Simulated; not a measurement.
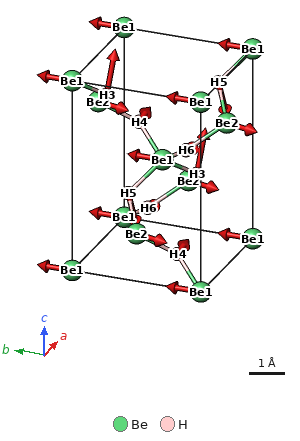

One vibrational mode of solid BeH$_{2}$ (a generated structure) at the zone centre. Displacements are drawn as red arrows; their common scale and sign are arbitrary. Style: ball-and-stick. Shown: the conventional cell (2 times the calculation's cell), from a free direction. Lengths and directions refer to the drawn axes.

Theory: DFT PBE, scalar-relativistic, plane waves, PAW. Settings: plane-wave cutoff 420 eV; k-point mesh 8 × 8 × 8; occupations fixed; no spin polarisation.

Frequencies are those without the non-analytic (LO–TO) term.

> Describe the mode and give its frequency.

This is the E mode (doubly degenerate; one member of the set is drawn) at 515 cm⁻¹, optical level 3 of 11, counted from below, infrared- and Raman-active by symmetry. It mainly bends the Be–H bonds; the kinetic energy is shared as Be 79 %, H 21 %. Its infrared intensity is 2.3 (D/Å)²/amu for the set.

Run time: the PBE phonon run behind this took 25 min of wall time on one thread of Arm Neoverse V1, with a peak memory of 0.93 GiB. The host was shared, and the program was a development build.
